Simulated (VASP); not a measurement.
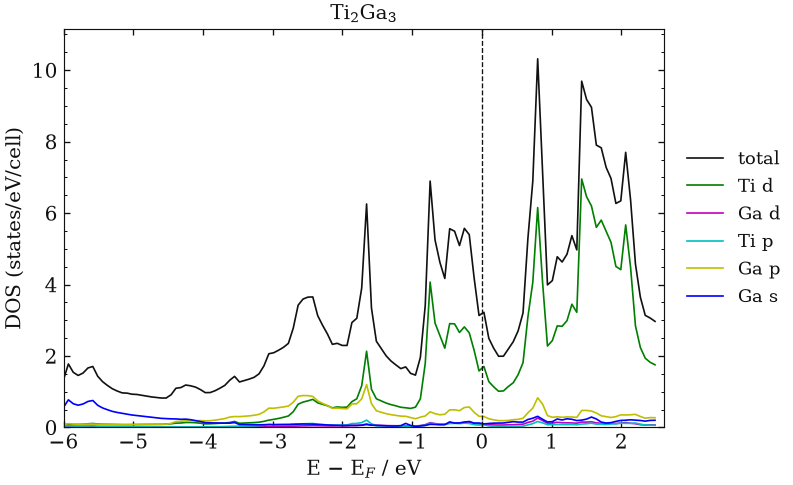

Density of states. Energies are counted from the Fermi level. The partial curves are projected inside the PAW spheres; the rest of the total lies in parts that aren't drawn and between the spheres.

The material is Ti$_{2}$Ga$_{3}$, space group I4/mmm, 5 atoms in the primitive cell; a = 2.878 Å, c = 19.651 Å (tetragonal axes).

Method: PBE, VASP PAW PBE potentials, release 64 (Ti_sv, Ga_d), no spin polarisation, no spin-orbit coupling, 14×14×14 k mesh in the self-consistent step, 520 eV cutoff, Gaussian smearing of 0.1 eV (VASP 6.6.1).

**What is the density of states at the Fermi level?**

It is a metal. The density of states is about 3.2 per eV and cell at the Fermi level (mean within 0.1 eV) and changes fast nearby: within 0.3 eV it runs from 2 to 5.6 per eV and cell.

**What carries the states at the Fermi level?**

By projected weight, the states within 0.3 eV of the Fermi level are Ti d (72 %) and Ga p (14 %).

The density of states was taken on a 21×21×21 mesh with the tetrahedron method. The cell was built by a generator and needn't be a form met in nature.

The VASP run behind this (5 atoms in its input) took 36 min on 8 MPI ranks of Intel Xeon 6975P-C (Granite Rapids). Command: `mpirun -np 8 vasp_std > vasp.out`. The host was shared with other jobs, which can slow a run.
